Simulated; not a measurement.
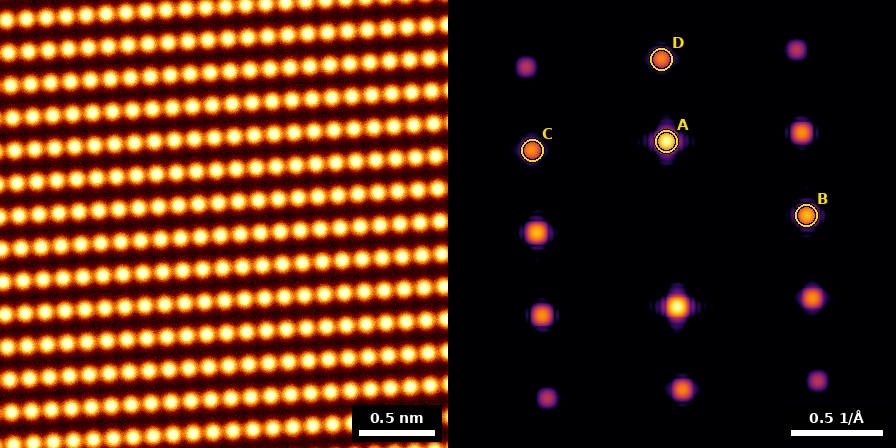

Dark-field STEM-like image of a crystal. Simulation: incoherent imaging, intensity Z^1.7 per atom, probe width 0.81 Å, thin sample. The probe carries 25 % of its weight in a tail 2.5 times as wide. The display is stretched by a gamma of 0.65; percentages refer to the linear signal. Shot noise was added.

The right panel is the modulus of the image's Fourier transform on a logarithmic scale.

Question: Which lattice spacings do the marked spots stand for, and what angle do A and B enclose?

Answer: A: 2.2 Å, B: 1.3 Å, C: 1.1 Å, D: 1.1 Å; A and B enclose about 90°.

The crystal is Ru (Fm-3m, No. 225) along [211]; the spots are (1 -1 -1), (0 -2 2), (1 1 -3) and (2 -2 -2). Structure used: the end point of a relaxation with the program, DFT r2SCAN, scalar-relativistic, plane waves, PAW; the starting structure was generated, so it need not be a known form of this composition.

Run time: the r2SCAN cell relaxation behind this took 16 s of wall time on one thread (processor not recorded). The program was a development build.
